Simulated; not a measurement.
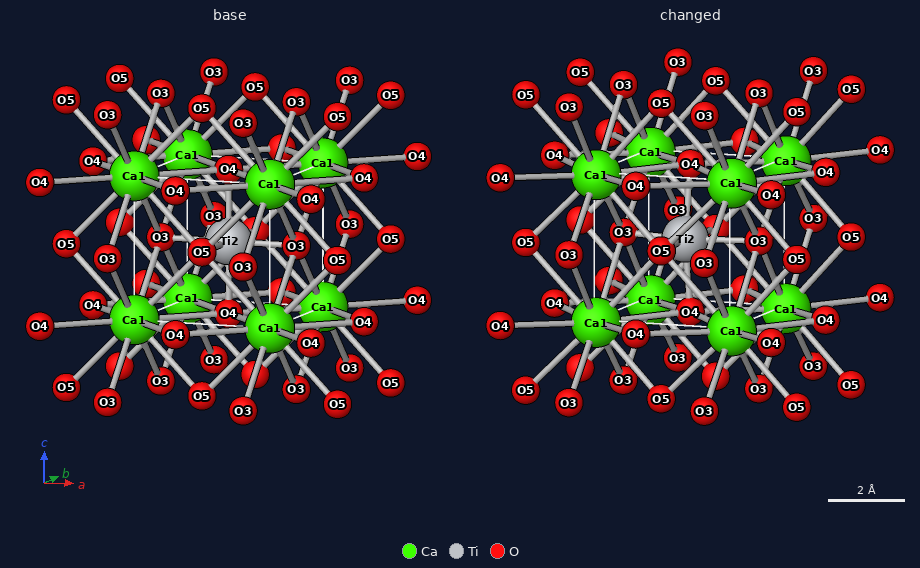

Left: crystalline CaTiO₃ (built on the perovskite type). Right: the same structure after one change, at the same scale. Style: ball-and-stick. Shown: the cell of the calculation, slightly off an axis.

These are results of DFT PBE, scalar-relativistic, plane waves, PAW, not measurements. Settings: plane-wave cutoff 420 eV; k-point mesh 8 × 8 × 8; occupations gaussian; smearing width 0.05 eV; no spin polarisation.

### What distinguishes the right structure from the left one?

The cell is strained by +2.8 % along [0 1 3], +0.4 % roughly along [3 2 −1], −2.5 % along [2 −3 1] (volume +0.7 %) and atoms are displaced by up to 0.11 Å (root mean square over those that move 0.08 Å) relative to the cell: Ca1 0.09 Å along [1 1 −2], O3 0.09 Å along [3 −1 3], Ti2 0.11 Å along [−2 −1 0]. No relaxation follows.

### What does the change do?

It costs 31.7 meV per atom. The pressure goes from 0.0 to 1.8 GPa. The principal stresses (compression positive) are 7.8 GPa roughly along [3 −2 0], 2.8 GPa along [2 3 −1], −5.2 GPa roughly along [0 1 3]. The largest force is 1.6 eV/Å, on O3, along −a. The forces point partly back along the displacements (cosine −0.68). Near-neighbour distances before and after: O–Ti 1.941 → 1.775 to 2.089 Å, Ca–O 2.745 → 2.604 to 2.870 Å. The space group (tolerance 0.01 Å) goes from Pm-3m (No. 221) to P1 (No. 1).

Run times: of two timed runs behind this (PBE single point; inputs of 5 atoms), the shorter took 0.53 s of wall time and the longer 4.4 s, on 4 threads of Intel Xeon 6975P-C (Granite Rapids). Launch command: `dft run input.yaml --threads 4 --pin off --max-ram 7168MiB --backend cpu --events-out ev --progress --plain --runs-dir out`. The hosts were shared, and the program was a development build.
